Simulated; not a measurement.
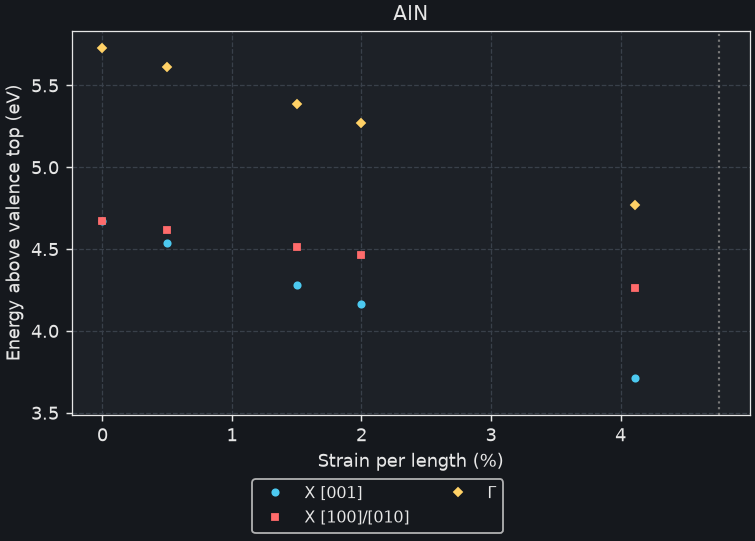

Lowest conduction level at each named k point, counted from the valence-band top at Γ. One run is left out (dotted line).

System: rocksalt AlN, space group Fm-3m (No. 225), 2 atoms in the primitive cell, relaxed with r2SCAN; unstrained, cubic a = 4.038 Å. The cell is strained biaxially in the xy plane; the length along z is relaxed again with r2SCAN. Points keep the names of the unstrained cell; those that the strain makes unlike carry their directions on the cubic axes x, y, z. PBE, built-in PAW set, no spin polarisation, no spin-orbit coupling, 10×10×10 k mesh, 420 eV cutoff, Fermi-Dirac smearing of 0.02 eV.

| strain | X [001] (eV) | X [100]/[010] (eV) | Γ (eV) |
| --- | --- | --- | --- |
| 0 % | 4.67 | 4.67 | 5.73 |
| +0.5 % | 4.54 | 4.62 | 5.62 |
| +1.5 % | 4.28 | 4.51 | 5.39 |
| +2 % | 4.16 | 4.46 | 5.27 |
| +4.11 % | 3.72 | 4.26 | 4.77 |

Question: Estimate the values at +4.76 %.

Answer: Fits through the other points give 3.60 eV at X [001] (a parabola), 4.19 eV at X [100]/[010] (a straight line) and 4.62 eV at Γ (a straight line). The run itself gives 3.59, 4.20 and 4.61 eV, within 0.01 eV of the estimates.

Question: How does the strain split the X points of the conduction band?

Answer: Unstrained, the X points are equivalent. At +4.76 % the lowest conduction level is 3.59 eV at X [001] and 4.20 eV at X [100]/[010] above the valence top, a splitting of 0.61 eV, or 128 meV for each 1 % of strain on average.

The strain splits the threefold valence top at Γ, and levels count from its highest part. LDA, GGA and most meta-GGA functionals understate gaps. The usual form of AlN is wurtzite.

Timing: 6 timed runs behind this (PBE single point; inputs of 2 atoms) took 0.46 to 1.3 s of wall time each (median 0.66 s), on 2 to 4 threads of Arm Neoverse V1 (where recorded). Some hosts were shared, and the program was a development build.
